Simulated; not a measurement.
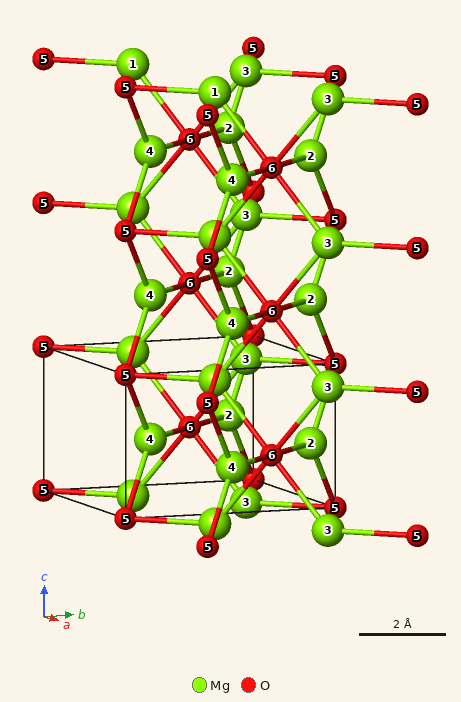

Fig. 1: The structure as given in the input (ball-and-stick view of the cell of the calculation, repeated 2 × 1 × 3, seen slightly off an axis; atoms are numbered from 1 in the order of the input). Near neighbours in the crystal (not all of them lie inside the picture): Mg has 3 O at 2.24 to 2.29 Å; O has 6 Mg at 2.24 to 2.29 Å.

**Single-point calculation, with input and output: Mg$_{2}$O**

- system: Mg$_{2}$O (6 atoms in the cell)
- method: DFT PBE, scalar-relativistic, plane waves, PAW, spin-polarised

The structure was made by swapping elements on the sites of another compound; it need not be a known phase. It belongs to a series of runs on one base structure; here: anti-rutile type (P4_2/mnm, No. 136). Figures and captions count atoms from 1; the log counts them from 0 in places.

### Input
```yaml
crystal:
  lattice:
    - [5.2901358324, 0.0, 0.0]
    - [0.0, 5.2901358324, 0.0]
    - [0.0, 0.0, 3.4073817867]
  atoms:
    - { symbol: Mg, position: [0.306, 0.306, 0.0] }
    - { symbol: Mg, position: [0.194, 0.806, 0.5] }
    - { symbol: Mg, position: [0.694, 0.694, 0.0] }
    - { symbol: Mg, position: [0.806, 0.194, 0.5] }
    - { symbol: O, position: [0.0, 0.0, 0.0], spin: 1.0 }
    - { symbol: O, position: [0.5, 0.5, 0.5], spin: 1.0 }
basis:
  ecutwfc: 420
kpoints:
  mp_grid: { grid: [4, 4, 6] }
hamiltonian:
  xc: pbe
scf:
  occupations: { method: gaussian, width: 0.1 }
  lower_state_search: "off"
output:
  forces: true
  stress: true
  eigenvalues: true
  populations: true
magnetization:
  spin_polarized: true
```

Run on 1 thread of Intel Xeon @ 2.90GHz (Ice Lake), 192 GiB of memory available, shared host.

Launch command:
```bash
dft run input.yaml --threads 1 --pin off --max-ram 2560MiB --backend cpu --events-out ev --progress --plain --runs-dir out
```

### The program's output
```
Engine: dft, x86_64-unknown-linux-gnu
Pseudopotentials: kind: paw
Pseudopotential: Mg, paw, valence charge 10, recommended cutoff 420 eV (normal), Mg.paw
Pseudopotential: O, paw, valence charge 6, recommended cutoff 420 eV (normal), O.paw
Functional definition: PBE
  parameter kappa = 0.804
  parameter beta = 0.06672455060314922
  exchange = pbe_x(kappa = kappa, mu = beta*pi^2/3)
  correlation = pbe_c(beta = beta)
Crystal: 6 atoms, lattice volume = 95.357 Å³
Basis set: ecut = 420 eV, 1875 PW (Γ), exchange–correlation on 72×72×48 points (8 copies of the dense FFT grid, shifted against one another)
Bands: 33, of which v1, the nominal top of the filled ones, is band 26 counted from 1 (25 counted from 0)
Symmetry: 16 space group operations
Space group: P42/mnm (ITA 136), of the structure as read, at distance tolerance 4.6e-5 Å
Magnetic group: BNS 136.495 (UNI 1155), of the structure as read, at distance tolerance 4.6e-5 Å
k-points: 24 of 96
Non-local potential: Mg, projectors of the file, l = 0: 3, l = 1: 2, l = 2: 1
Non-local potential: O, projectors of the file, l = 0: 2, l = 1: 2, l = 2: 1
PAW form: soft (Blöchl's): semilocal exchange-correlation on the pseudo side does not see the compensation charge
PAW one-centre angular grid: Mg, 110 points (default); XC on 64 Gauss nodes
PAW one-centre angular grid: O, 110 points (default); XC on 64 Gauss nodes
Initial density: superposition of atomic densities (chi_scale 0.1, normalization cell, long waves kept (reshape's long-wave potential 0.02 eV rms))
Starting moments: Σ|m| = 2 μB on 2 of 6 sites
Initial wavefunctions: pseudopotential atomic-orbital guess
Functional: x = pbe(κ = 0.804, μ = 0.2195149727645171), c = pbe(β = 0.06672455060314922)
SCF iter   1: F=—  HF=-8833.542939 eV  |F-HF|=—  |Δ(HF+E_count)|=         —  Δρ=7.42e-2 (↑7.42e-2 ↓2.61e-2)  dr2=6.40e0  dr2_m=9.69e-1  M=0.132 μB ∫|m|=0.694 μB  β_m=0.30  ethr=3.10e-3  ⟨swp⟩=6.8  Hψ=7449  notcnv=0
preconditioner: auto → Resta (q_TF=auto, 2.466 Å⁻¹)  ε∞=5.3  [insulator: Δε(μ)=0.108 eV  Ē_g=7.359 eV  σ=0.100 eV  W_gap=0.55  n_scr=22 (ndim 8)  ℏωp=15.2 eV  f_vac=0.000  D(μ)=0.41/eV (n_scr^D=0)  ε∞_Penn≈5.3]
spin=Collinear: Resta preconditioning applied to the charge; magnetization (m = ρ↑ − ρ↓) channel mixes plain (no charge-response kernel on spin).
SCF iter   2: F=—  HF=-8832.577268 eV  |F-HF|=—  |Δ(HF+E_count)|=   9.66e-1  Δρ=3.56e-2 (↑3.56e-2 ↓2.54e-2)  dr2=6.92e-1  dr2_m=6.16e-1  M=0.085 μB ∫|m|=0.496 μB  β_m=0.30  ethr=3.10e-3  ⟨swp⟩=2.1  Hψ=2706  notcnv=0  defer=94
SCF iter   3: F=—  HF=-8832.681970 eV  |F-HF|=—  |Δ(HF+E_count)|=   1.05e-1  Δρ=2.33e-2 (↑2.20e-2 ↓2.33e-2)  dr2=2.55e-1  dr2_m=3.71e-1  M=0.081 μB ∫|m|=0.376 μB  β_m=0.30  ethr=1.33e-3  ⟨swp⟩=2.0  Hψ=1987  notcnv=0  defer=91
SCF iter   4: F=—  HF=-8832.793438 eV  |F-HF|=—  |Δ(HF+E_count)|=   1.11e-1  Δρ=1.61e-2 (↑1.60e-2 ↓1.61e-2)  dr2=1.54e-2  dr2_m=2.20e-1  M=0.074 μB ∫|m|=0.299 μB  β_m=0.30  ethr=4.90e-4  ⟨swp⟩=2.2  Hψ=2888  notcnv=0  defer=94
SCF iter   5: F=—  HF=-8832.834101 eV  |F-HF|=—  |Δ(HF+E_count)|=   4.07e-2  Δρ=1.23e-2 (↑1.23e-2 ↓1.23e-2)  dr2=6.88e-3  dr2_m=1.31e-1  M=0.065 μB ∫|m|=0.244 μB  β_m=0.30  ethr=2.96e-5  ⟨swp⟩=2.9  Hψ=2881  notcnv=0  defer=94
SCF iter   6: F=—  HF=-8832.858555 eV  |F-HF|=—  |Δ(HF+E_count)|=   2.45e-2  Δρ=9.57e-3 (↑9.57e-3 ↓9.38e-3)  dr2=2.86e-4  dr2_m=7.83e-2  M=0.056 μB ∫|m|=0.200 μB  β_m=0.30  ethr=1.32e-5  ⟨swp⟩=2.0  Hψ=2841  notcnv=0  defer=94
SCF iter   7: F=—  HF=-8832.873384 eV  |F-HF|=—  |Δ(HF+E_count)|=   1.48e-2  Δρ=7.47e-3 (↑7.27e-3 ↓7.47e-3)  dr2=1.05e-4  dr2_m=4.74e-2  M=0.047 μB ∫|m|=0.164 μB  β_m=0.30  ethr=5.50e-7  ⟨swp⟩=2.0  Hψ=2801  notcnv=0  defer=94
Mixer restart at iter 7: flushing history
spin-set hold released at iteration 7 (site moments contracting): the magnetisation degrees of freedom join the quasi-Newton model from the next iteration; the mixer history was flushed
SCF iter   8: F=—  HF=-8832.882246 eV  |F-HF|=—  |Δ(HF+E_count)|=   8.86e-3  Δρ=5.80e-3 (↑5.71e-3 ↓5.80e-3)  dr2=5.52e-5  dr2_m=2.89e-2  M=0.040 μB ∫|m|=0.134 μB  β_m=0.61  ethr=2.02e-7  ⟨swp⟩=2.1  Hψ=2768  notcnv=0  defer=94
SCF iter   9: F=—  HF=-8832.896180 eV  |F-HF|=—  |Δ(HF+E_count)|=   1.39e-2  Δρ=6.45e-4 (↑5.45e-4 ↓6.45e-4)  dr2=8.07e-6  dr2_m=3.09e-4  M=0.010 μB ∫|m|=0.027 μB  β_m=0.76  ethr=1.06e-7  ⟨swp⟩=3.0  Hψ=3258  notcnv=0  defer=94
SCF iter  10: F=—  HF=-8832.896465 eV  |F-HF|=—  |Δ(HF+E_count)|=   2.85e-4  Δρ=1.56e-4 (↑1.56e-4 ↓8.15e-5)  dr2=1.28e-5  dr2_m=1.01e-5  M=0.004 μB ∫|m|=0.009 μB  β_m=0.85  ethr=1.55e-8  ⟨swp⟩=3.9  Hψ=3283  notcnv=0  defer=94
SCF iter  11: F=—  HF=-8832.896374 eV  |F-HF|=—  |Δ(HF+E_count)|=   9.14e-5  Δρ=1.11e-4 (↑6.27e-5 ↓1.11e-4)  dr2=2.11e-5  dr2_m=1.21e-6  M=0.002 μB ∫|m|=0.004 μB  β_m=0.69  ethr=1.55e-8  ⟨swp⟩=2.1  Hψ=1974  notcnv=0  defer=94
SCF iter  12: F=—  HF=-8832.896374 eV  |F-HF|=—  |Δ(HF+E_count)|=   1.38e-7  Δρ=1.51e-5 (↑1.48e-5 ↓1.51e-5)  dr2=4.23e-9  dr2_m=1.94e-7  M=0.001 μB ∫|m|=0.002 μB  β_m=0.84  ethr=1.55e-8  ⟨swp⟩=2.0  Hψ=1973  notcnv=0  defer=94
iter 13 did not close the SCF: its close was put off for a magnetic moment that had not settled (scf_convergence_deferred on its scf_iter line)
SCF iter  13: F=-8832.896375 eV  HF=-8832.896375 eV  |F-HF|=2.07e-8  |Δ(HF+E_count)|=   1.66e-6  Δρ=2.55e-6 (↑2.55e-6 ↓2.51e-6)  dr2=4.47e-10  dr2_m=5.27e-9  M=0.000 μB ∫|m|=0.000 μB  β_m=0.85  ethr=8.13e-12  ⟨swp⟩=10.7  Hψ=7316  notcnv=0
SCF iter  14: F=-8832.896375 eV  HF=-8832.896375 eV  |F-HF|=1.80e-10  |Δ(HF+E_count)|=   3.79e-8  Δρ=2.88e-7 (↑2.88e-7 ↓2.41e-7)  dr2=5.55e-11  dr2_m=3.98e-11  M=0.000 μB ∫|m|=0.000 μB  ethr=1.00e-12  ⟨swp⟩=1.1  Hψ=4891  notcnv=0
WARN: the starting moments were not kept: the SCF closed with an absolute magnetisation of 1.2e-5 μB, where they sum to 2 μB in size (2 sites). That is at most 0.1 of that sum. Measured as dr2_m measures the in/out step, that magnetisation stands 7.8e-12 eV from none, at or under the dr2_threshold of 1.0e-7 eV: it is no larger than a step whose dr2_m would equal this threshold. The system may hold no moment; this SCF shows only that its start led to no more than that. To try another start: raise the starting moments (crystal.atoms[].spin, magnetization.per_species, magnetization.initial_magnetization, or on a non-collinear deck that types none of these the spinor_matrix: blocks that start its atoms; where the total moment is fixed, keep their sum and leave initial_magnetization as it is; typed ones take the place of any that the run laid by itself, positive ones on a crystal's lanthanoids without a Hubbard term where scf.initial_density.shell_occupations: [] is typed) or, if the notice of its spin-set hold's release reads "site moments contracting" or "site moments show no strong build", lengthen the hold (scf.mixing.spin_hold: { on: { confirm: 4 } }). Each may lead to a state that holds a moment. A second SCF, from the converged charge density, with the starting moments and any scf.initial_density.shell_occupations laid on it anew, would have followed, and was not run: the deck does not ask for one (magnetization.retry_lost_moments is false, the default). To let it run, set magnetization.retry_lost_moments: true and run the deck again, where that key's refused combinations let it; where memory then withholds it, that run's warning says so.
SCF 1 converged in 14 iterations: F = -8832.896375 eV  dr2 = 5.55e-11
  greatest PAW one-centre occupation: 1.000 electrons in one spin orbital (limit 2), on the Mg atom at site 2 (counted from 0), in its partial waves of l = 0
```

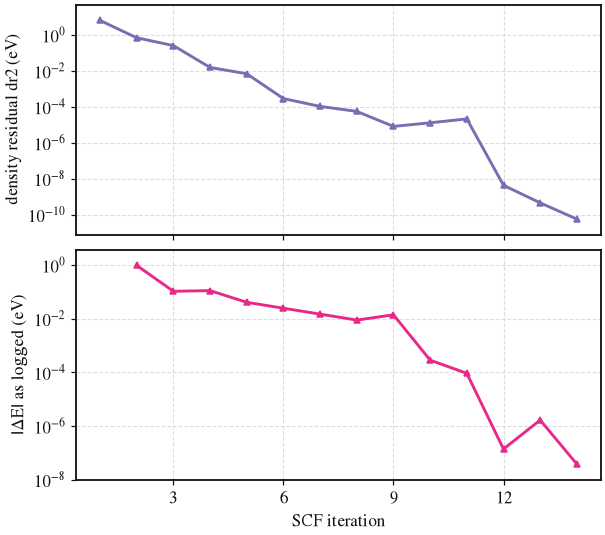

Fig. 2: Convergence of the self-consistent field: density residual dr2 and size of the energy change against the SCF iteration. The residual falls almost steadily, with no more than small rises.

```
SCF converged after 14 iterations
Magnetization: 0.0000 μB (26.0000 up, 26.0000 down)
Absolute magnetization: 0.0000 μB (∫|ρ↑−ρ↓|, with the PAW one-centre terms)
Spin contamination: 0.0000 ħ² per cell (⟨S²⟩ above its minimum at these occupations)
Per-site moments (μB) at R_I (Å): [(1.1704082703342093e-7, 0.9232161026064793), (1.1704082688481431e-7, 0.9232161026064791), (1.1704082681425768e-7, 0.9232161026064789), (1.1704082699294024e-7, 0.9232161026064791), (-3.673611074441622e-7, 0.9232161026064791), (-3.6736110733228893e-7, 0.9232161026064789)]
Free energy (F): -8832.896375 eV
Harris-Foulkes:  -8832.896375 eV  (|F-HF|=1.80e-10)
Internal energy: -8832.889457 eV  (E = F + TS)
E sigma→0 (E₀):  -8832.892916 eV
Entropy (-TS):   -0.006919 eV (-1.153 meV/atom)
Fermi energy:    7.118066 eV
--- Per-component energies (eV) ---
  E_band       = -1421.357619
  E_kinetic    = 650.911882
  E_local      = -7058.020338  (includes V_loc(G=0)·N_el)
  E_nonlocal   = 476.518724
  E_hartree    = 2515.816360
  E_xc         = -263.590140
  E_vxc        = -337.998997  (∫ρ·V_xc dr)
  E_paw        = -1485.565711  (= ΣΔE_a)
  E_vpaw       = -184.406846  (= ΣTr[D̂ρ^β])
  E_aug_tail   = 0.004700  (compensation charges beyond the density's cutoff)
  E_ewald      = -3668.964934
  E_smearing   = -0.006919  (= −TS)
  E_closure    = -0.000000  (closes the sum)
  Σ components = -8832.896375   (vs F -8832.896375, Δ=0.00e0)
--- Forces (eV/Å), atoms counted from 1 ---
  atom   1  Mg    -0.35239610    -0.35239610     0.00000000
  atom   2  Mg     0.35239610    -0.35239610     0.00000000
  atom   3  Mg     0.35239610     0.35239610     0.00000000
  atom   4  Mg    -0.35239610     0.35239610     0.00000000
  atom   5  O      0.00000000    -0.00000000     0.00000000
  atom   6  O      0.00000000     0.00000000     0.00000000
  max |Σ_I F_I| component: 1.11e-16 eV/Å
--- Stress (GPa, compression-positive) ---
       -2.221625       0.000000       0.000000
        0.000000      -2.221625       0.000000
        0.000000       0.000000     -12.017831
  P = ⅓ Tr σ = -5.4870 GPa (-54.870 kbar)
--- Band table (eV; the first three rows and the last of 48) ---
  k-point 0 ↑: bands = ["-69.2751", "-69.2714", "-69.2713", "-69.2713", "-36.0556", "-36.0428", "-36.0374", "-36.0374", "-36.0290", "-36.0242", "-36.0210", "-36.0140", "-36.0140", "-36.0126", "-36.0126", "-36.0100", "-12.0605", "-11.8614", "1.2270", "1.2270", "2.3679", "2.3679", "2.5594", "2.6834", "2.6888", "5.5808", "8.9623", "9.7718", "9.7718", "12.0080", "12.4316", "13.1461", "13.1461"]
  k-point 1 ↑: bands = ["-69.2748", "-69.2716", "-69.2713", "-69.2713", "-36.0537", "-36.0412", "-36.0362", "-36.0362", "-36.0305", "-36.0253", "-36.0223", "-36.0162", "-36.0162", "-36.0132", "-36.0132", "-36.0132", "-12.0018", "-11.8293", "1.3960", "1.3960", "1.6512", "1.9951", "2.4011", "2.4011", "3.7546", "5.9137", "9.4799", "9.6740", "9.6740", "12.4250", "12.5602", "12.8828", "12.8828"]
  k-point 2 ↑: bands = ["-69.2739", "-69.2721", "-69.2711", "-69.2711", "-36.0485", "-36.0369", "-36.0350", "-36.0338", "-36.0338", "-36.0269", "-36.0260", "-36.0201", "-36.0201", "-36.0200", "-36.0151", "-36.0151", "-11.8720", "-11.7723", "0.8384", "1.0648", "1.8137", "1.8137", "2.4178", "2.4178", "5.0278", "6.9141", "8.6869", "9.4202", "9.4202", "10.9353", "12.0034", "12.0034", "12.1754"]
  k-point 23 ↓: bands = ["-69.2729", "-69.2729", "-69.2710", "-69.2710", "-36.0476", "-36.0476", "-36.0400", "-36.0400", "-36.0297", "-36.0297", "-36.0194", "-36.0194", "-36.0164", "-36.0164", "-36.0160", "-36.0160", "-11.7687", "-11.7687", "0.7293", "0.7293", "1.9724", "1.9724", "2.0289", "2.0289", "7.4315", "7.4315", "8.1766", "8.1766", "9.6148", "9.6148", "11.1027", "11.1027", "15.1582"]
--- Löwdin populations: 6 sites ---
  site symbol       q [e]    m [muB]
     0     Mg      8.9672     0.0000
     1     Mg      8.9672     0.0000
     2     Mg      8.9672     0.0000
     3     Mg      8.9672     0.0000
     4      O      7.3597    -0.0000
     5      O      7.3597    -0.0000
  spilling = 0.027152 (of n_electrons = 52.000000)
```

### File populations.tsv
```
# site	symbol	l	j	q_up	q_dn
# orbitals = lowdin
# n_electrons = 52.000000
# spilling = 0.027152
0	Mg	0_2S	-	0.999264	0.999264
0	Mg	0_3S	-	0.484355	0.484354
0	Mg	1_2P	-	2.999965	2.999965
1	Mg	0_2S	-	0.999264	0.999264
1	Mg	0_3S	-	0.484355	0.484354
1	Mg	1_2P	-	2.999965	2.999965
2	Mg	0_2S	-	0.999264	0.999264
2	Mg	0_3S	-	0.484355	0.484354
2	Mg	1_2P	-	2.999965	2.999965
3	Mg	0_2S	-	0.999264	0.999264
3	Mg	0_3S	-	0.484355	0.484354
3	Mg	1_2P	-	2.999965	2.999965
4	O	0_2S	-	0.974154	0.974154
4	O	1_2P	-	2.705704	2.705704
5	O	0_2S	-	0.974154	0.974154
5	O	1_2P	-	2.705704	2.705704
```

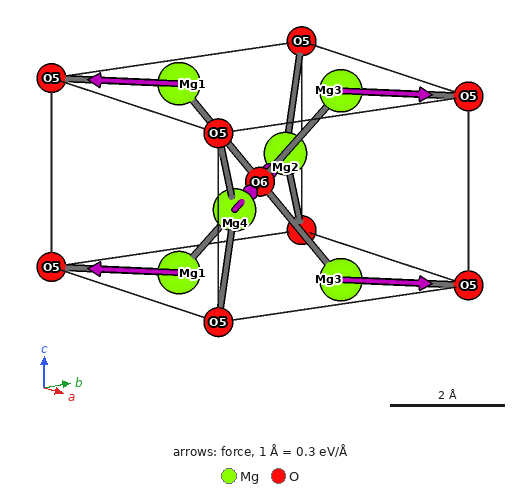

Fig. 3: Forces on the atoms as pink arrows (ball-and-stick view of the cell of the calculation, seen at an oblique angle; atoms are numbered from 1 in the order of the input). The largest act on all 4 Mg atoms (0.50 eV/Å). The geometry is not a stationary point of this energy.

### Results in brief

| quantity | value |
| --- | --- |
| outcome | converged |
| space group (tolerance 0.01 Å) | P4₂/mnm (136) |
| electrons treated | 52 |
| free energy | −8832.8964 eV |
| Fermi energy | 7.118 eV |
| gap on the k-point mesh | none (metallic) |
| net moment of the cell | 0.00 μB |
| integrated absolute moment | 0.00 μB |
| pressure | −5.49 GPa |
| largest force (length of the vector) | 0.498 eV/Å |
| wall time | 10 s |
| peak memory | 0.42 GiB |

### Remarks

The program warns: starting moments were lost or changed.
